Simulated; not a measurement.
## Band-structure calculation of WS2

WS2 (Fm-3m, 3 atoms in the cell), computed with DFT, PBE, plane waves, PAW, no spin polarisation.

The structure was built on a prototype by a generator. The geometry comes from this level: r2SCAN.

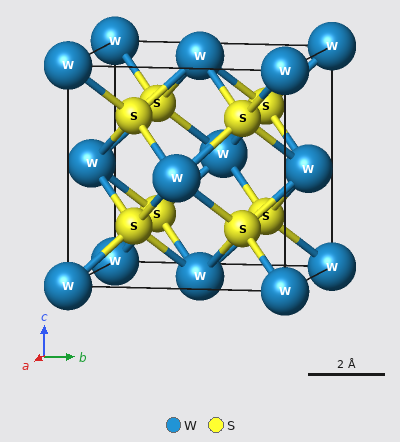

The structure (ball-and-stick view of the cell 4 times as large as that of the calculation, set on its symmetry axes, seen slightly off an axis). Near neighbours in the crystal (not all of them lie inside the picture): W has 8 S at 2.54 Å; S has 4 W at 2.54 Å.

Input:
```yaml
crystal:
  lattice:
    - [0.0, 2.9311595609, 2.9311595609]
    - [2.9311595609, 0.0, 2.9311595609]
    - [2.9311595609, 2.9311595609, 0.0]
  atoms:
    - { symbol: W, position: [0.0, 0.0, 0.0] }
    - { symbol: S, position: [0.25, 0.25, 0.25] }
    - { symbol: S, position: [0.75, 0.75, 0.75] }
kpoints:
  mp_grid: { grid: [8, 8, 8] }
  band_path:
    path:
      - [[0.0, 0.0, 0.0], [0.5, -1.955640222909e-35, 0.5], [0.625, 0.25, 0.625]]
      - [[0.375, 0.375, 0.75], [0.0, 0.0, 0.0], [0.5, 0.5, 0.5], [0.5, 0.25, 0.75], [0.5, -1.955640222909e-35, 0.5]]
    npoints: 10
hamiltonian:
  xc: pbe
scf:
  occupations: { method: fermi_dirac, width: 0.02 }
  n_extra_bands: 4
output:
  forces: true
  stress: true
  eigenvalues: true
  write_density: true
  write_potential: true
  elf: true
  volumetric_format: npy
```

Launch command:
```bash
dft run input.yaml --threads 2 --pin off --max-ram 2211MiB --backend cpu --events-out ev --progress --plain --runs-dir out
```

The program's output:
```
scf.n_extra_bands = 4 over 13 filled bands (N_el = 26.0): the run solves 17 bands
Engine: dft, x86_64-unknown-linux-gnu
Pseudopotentials: kind: paw
Pseudopotential: W, paw, valence charge 14, recommended cutoff 420 eV (normal), W.paw
Pseudopotential: S, paw, valence charge 6, recommended cutoff 420 eV (normal), S.paw
Functional definition: PBE
  parameter kappa = 0.804
  parameter beta = 0.06672455060314922
  exchange = pbe_x(kappa = kappa, mu = beta*pi^2/3)
  correlation = pbe_c(beta = beta)
Crystal: 3 atoms, lattice volume = 50.367 Å³
Basis set: ecut = 420 eV, 941 PW (Γ), exchange–correlation on 60×60×60 points (8 copies of the dense FFT grid, shifted against one another)
Bands: 17, of which v1, the nominal top of the filled ones, is band 13 counted from 1 (12 counted from 0)
Symmetry: 48 space group operations
Space group: Fm-3m (ITA 225), of the structure as read, at distance tolerance 3.7e-5 Å
k-points: 29 of 512
Non-local potential: W, projectors of the file, l = 0: 3, l = 1: 2, l = 2: 2, l = 3: 1
Non-local potential: S, projectors of the file, l = 0: 2, l = 1: 2, l = 2: 2
PAW form: soft (Blöchl's): semilocal exchange-correlation on the pseudo side does not see the compensation charge
PAW one-centre angular grid: W, 590 points (default); XC on 64 Gauss nodes
PAW one-centre angular grid: S, 110 points (default); XC on 64 Gauss nodes
Initial density: superposition of atomic densities (neutral atoms: chi_scale 0, normalization atom), corrected by the library's trained network
Initial wavefunctions: pseudopotential atomic-orbital guess
Functional: x = pbe(κ = 0.804, μ = 0.2195149727645171), c = pbe(β = 0.06672455060314922)
SCF iter   1: F=—  HF=-12188.869931 eV  |F-HF|=—  |Δ(HF+E_count)|=         —  Δρ=6.50e-3  dr2=1.34e-2  ethr=1.77e-3  ⟨swp⟩=6.0  Hψ=2857  notcnv=0
preconditioner: auto → LDOS  [metal: Δε(μ)=0.004 eV  Ē_g=8.301 eV  σ=0.020 eV  W_gap=0.05  n_scr=14 (ndim 8)  ℏωp=22.2 eV  f_vac=0.023  D(μ)=6.48/eV (n_scr^D=112)  β→1.0]
SCF iter   2: F=—  HF=-12188.873906 eV  |F-HF|=—  |Δ(HF+E_count)|=   3.97e-3  Δρ=1.43e-3  dr2=1.29e-3  ethr=5.14e-5  ⟨swp⟩=2.3  Hψ=1043  notcnv=0
SCF iter   3: F=—  HF=-12188.874397 eV  |F-HF|=—  |Δ(HF+E_count)|=   4.91e-4  Δρ=3.87e-4  dr2=5.89e-5  ethr=4.97e-6  ⟨swp⟩=2.1  Hψ=730  notcnv=0
SCF iter   4: F=—  HF=-12188.874397 eV  |F-HF|=—  |Δ(HF+E_count)|=   2.39e-7  Δρ=1.34e-4  dr2=1.43e-5  ethr=2.27e-7  ⟨swp⟩=2.2  Hψ=838  notcnv=0
SCF iter   5: F=—  HF=-12188.874397 eV  |F-HF|=—  |Δ(HF+E_count)|=   2.90e-7  Δρ=1.92e-5  dr2=1.97e-7  ethr=5.49e-8  ⟨swp⟩=2.2  Hψ=752  notcnv=0
SCF iter   6: F=-12188.874397 eV  HF=-12188.874397 eV  |F-HF|=1.50e-8  |Δ(HF+E_count)|=   1.20e-7  Δρ=5.11e-6  dr2=2.28e-8  ethr=3.85e-10  ⟨swp⟩=9.6  Hψ=3390  notcnv=0
SCF 1 converged in 6 iterations: F = -12188.874397 eV  dr2 = 2.28e-8
  greatest PAW one-centre occupation: 1.000 electrons in one spin orbital (limit 2), on the W atom at site 0 (counted from 0), in its partial waves of l = 0
```

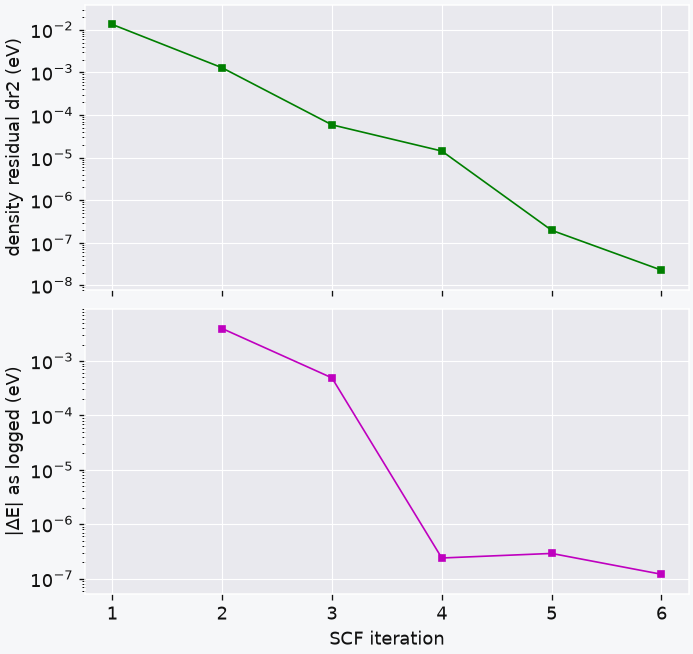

Convergence of the self-consistent field: density residual dr2 and size of the energy change against the SCF iteration. The residual falls at every step.

```
NSCF: frozen V_eff on 62 k-points
SCF converged after 6 iterations
Free energy (F): -12188.874397 eV
Harris-Foulkes:  -12188.874397 eV  (|F-HF|=1.50e-8)
Internal energy: -12188.866743 eV  (E = F + TS)
E sigma→0 (E₀):  -12188.870570 eV
Entropy (-TS):   -0.007655 eV (-2.552 meV/atom)
Fermi energy:    12.743676 eV
--- Per-component energies (eV) ---
  E_band       = -151.901983
  E_kinetic    = 665.766419
  E_local      = -1177.663302  (includes V_loc(G=0)·N_el)
  E_nonlocal   = 58.554714
  E_hartree    = 425.333013
  E_xc         = -461.243211
  E_vxc        = -414.020785  (∫ρ·V_xc dr)
  E_paw        = -9763.242187  (= ΣΔE_a)
  E_vpaw       = -135.200551  (= ΣTr[D̂ρ^β])
  E_aug_tail   = -0.000050  (compensation charges beyond the density's cutoff)
  E_ewald      = -1936.372137
  E_smearing   = -0.007655  (= −TS)
  E_closure    = 0.000000  (closes the sum)
  Σ components = -12188.874397   (vs F -12188.874397, Δ=0.00e0)
--- Forces (eV/Å), atoms counted from 1 ---
  atom   1  W      0.00000000    -0.00000000     0.00000000
  atom   2  S     -0.00000000     0.00000000    -0.00000000
  atom   3  S      0.00000000     0.00000000    -0.00000000
  max |Σ_I F_I| component: 9.25e-17 eV/Å
--- Stress (GPa, compression-positive) ---
        1.018860       0.000000      -0.000000
       -0.000000       1.018860       0.000000
       -0.000000      -0.000000       1.018860
  P = ⅓ Tr σ = 1.0189 GPa (10.189 kbar)
--- Band table (eV; the first three rows and the last of 29) ---
  k-point 0: bands = ["-61.4911", "-25.7226", "-25.7226", "-25.7226", "-3.0905", "1.7783", "6.3662", "6.3662", "6.3662", "11.7411", "11.7411", "12.0028", "12.0028", "12.0028", "17.4040", "17.4040", "17.4040"]
  k-point 1: bands = ["-61.4911", "-25.7270", "-25.7233", "-25.7233", "-2.9206", "1.4136", "6.4842", "6.4842", "6.9143", "10.8610", "10.8610", "11.3697", "12.7984", "12.7984", "15.7684", "16.8201", "16.8201"]
  k-point 2: bands = ["-61.4909", "-25.7375", "-25.7249", "-25.7249", "-2.4467", "0.6738", "6.7931", "6.7931", "8.0574", "10.0298", "10.0801", "10.0801", "13.0433", "13.0433", "14.6708", "16.7243", "16.7243"]
  k-point 28: bands = ["-61.4906", "-25.7431", "-25.7431", "-25.7333", "-0.6278", "-0.6278", "5.4277", "6.0617", "8.7194", "8.7194", "10.1366", "12.6047", "13.1443", "13.2672", "15.1146", "15.1146", "17.0062"]
```

File v_z.tsv:
```
# z_ang	v_es[eV]	v_tot[eV]
# format = dft-planar-average/11
# xc	pbe
# density_cutoff_ev	1680
# datasets	W=:simpson_from_first_knot:soft	S=:simpson_from_first_knot:soft
# lattice	0.000000000	2.931159561	2.931159561
# lattice	2.931159561	0.000000000	2.931159561
# lattice	2.931159561	2.931159561	0.000000000
# sites	3
# site	74	0.000000000	0.000000000	0.000000000
# site	16	1.465579780	1.465579780	1.465579780
# site	16	4.396739341	4.396739341	4.396739341
0.000000	6.288464e-1	-1.329072e1
0.138176	5.633224e-1	-1.330680e1
0.276352	4.897546e-1	-1.321634e1
0.414529	6.444780e-1	-1.279223e1
0.552705	1.208636e0	-1.189913e1
0.690881	2.204315e0	-1.052511e1
0.829057	3.491932e0	-8.805067e0
0.967233	4.868456e0	-6.948770e0
1.105409	6.157597e0	-5.140616e0
1.243586	7.273197e0	-3.525956e0
1.381762	8.284763e0	-2.083980e0
1.519938	9.344868e0	-6.257715e-1
1.658114	1.051039e1	8.886708e-1
1.796290	1.166986e1	2.282363e0
1.934467	1.256690e1	3.320782e0
2.072643	1.291315e1	3.723817e0
2.210819	1.256690e1	3.320782e0
2.348995	1.166986e1	2.282363e0
2.487171	1.051039e1	8.886708e-1
2.625348	9.344868e0	-6.257715e-1
2.763524	8.284763e0	-2.083980e0
2.901700	7.273197e0	-3.525956e0
3.039876	6.157597e0	-5.140616e0
3.178052	4.868456e0	-6.948770e0
3.316228	3.491932e0	-8.805067e0
3.454405	2.204315e0	-1.052511e1
3.592581	1.208636e0	-1.189913e1
3.730757	6.444780e-1	-1.279223e1
3.868933	4.897546e-1	-1.321634e1
4.007109	5.633224e-1	-1.330680e1
```

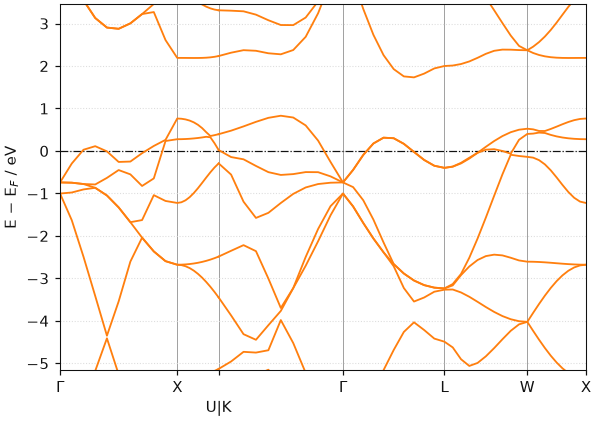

Band structure along Γ–X–U|K–Γ–L–W–X, with energies from the Fermi level. Bands cross the Fermi level: a metal at this level of theory.

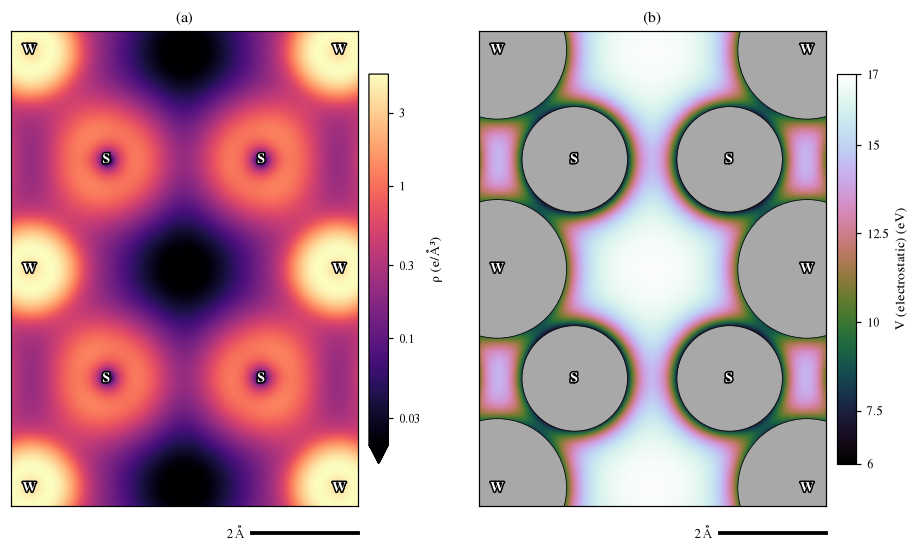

(a) valence charge density (pseudo); (b) electrostatic potential energy of an electron on the (101) plane of the conventional cell. Grey discs, where drawn, cover atomic cores. Atoms in the plane: W and S. W–S (2.54 Å): ρ at the midpoint is about 0.49 e/Å³. Away from the nuclei the density in this plane falls to 0.02 e/Å³ at its lowest. Outside the cores the potential energy rises away from the atoms and is highest about 2.5 Å from the nearest atoms; outside the discs it spans about 10 eV, and its zero is arbitrary. The plotted fields are those of the smooth pseudo-waves, so they aren't physical inside the PAW spheres.

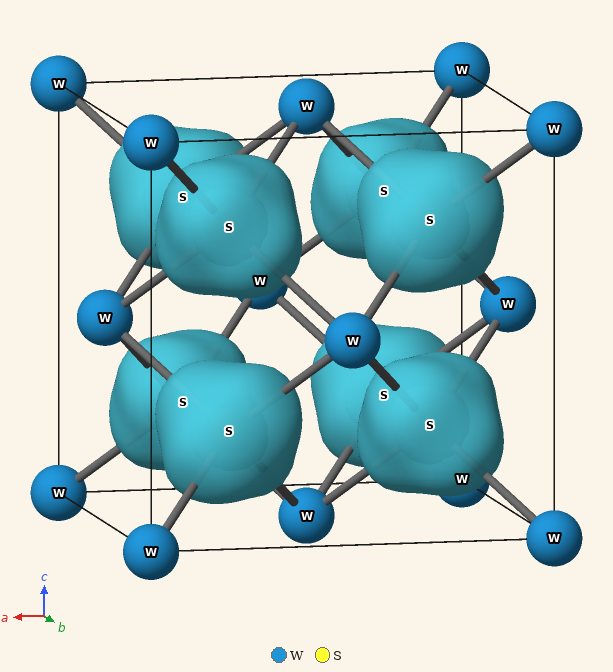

Isosurface of the electron localisation function at 0.7 (cyan), seen at an oblique angle. Core shells and regions of very low density are left out. Sticks mark near contacts. The outline is the cell set on symmetry axes. Values along some short contacts: W–S (2.54 Å): the ELF is about 0.45 at the midpoint.

Summary:

```json
{"quantity": "outcome", "value": "converged"}
{"quantity": "space group (tolerance 0.01 Å)", "value": "Fm-3m (225)"}
{"quantity": "electrons treated", "value": "26"}
{"quantity": "free energy", "value": "−12188.8744 eV"}
{"quantity": "Fermi energy", "value": "12.744 eV"}
{"quantity": "band gap", "value": "none (metallic)"}
{"quantity": "pressure", "value": "1.02 GPa"}
{"quantity": "largest force (length of the vector)", "value": "under 0.001 eV/Å"}
{"quantity": "hardware", "value": "2 threads of Intel Xeon (Granite Rapids), 192 GiB of memory available, shared host"}
{"quantity": "wall time", "value": "1.2 s (CPU time 1.9 s)"}
{"quantity": "peak memory", "value": "0.38 GiB"}
```

Notes:

Spin–orbit coupling is left out, which matters for W.
